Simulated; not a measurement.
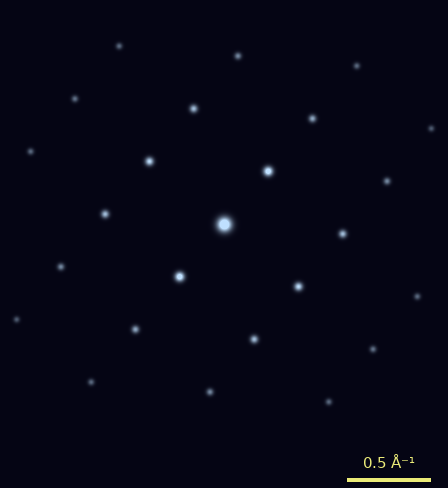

Computed electron diffraction pattern, 80 kV, single scattering only, B = 1 Å².

Phase: V, space group Pm-3m (No. 221), a = 2.411 Å. Structure: the input geometry of an electronic-structure calculation (not necessarily at equilibrium); the starting structure was generated, so it need not be a known form of this composition.

```tsv
atom	site	symmetry	x	y	z
V	1a	m-3m	0.0000	0.0000	0.0000
```

Which low-index zone axis gives this pattern?

Answer. The spots form a rectangular net whose two shortest vectors correspond to d = 2.41 Å and 1.70 Å, 90.0° apart. They index as 0 0 1 and 1 -1 0, so the zone axis is [110] (or an equivalent direction of <110>).

List the strongest reflections.

Answer. Strongest reflections with d > 0.80 Å, one of each family (|F|² from tabulated Gaussian fits of the electron scattering factors, times a small damping for the curvature of the Ewald sphere):

```json
{"hkl": "0 0 1", "d (Å)": "2.411", "I (strongest = 100)": "100"}
{"hkl": "1 -1 0", "d (Å)": "1.705", "I (strongest = 100)": "45"}
{"hkl": "1 -1 1", "d (Å)": "1.392", "I (strongest = 100)": "26"}
{"hkl": "0 0 2", "d (Å)": "1.205", "I (strongest = 100)": "17"}
{"hkl": "1 -1 2", "d (Å)": "0.984", "I (strongest = 100)": "8"}
{"hkl": "2 -2 0", "d (Å)": "0.852", "I (strongest = 100)": "4"}
```

Time and hardware: the calculation behind this took 1.6 s of wall time on 2 threads of Arm Neoverse V2. The host was shared with other jobs. The program was a development build.
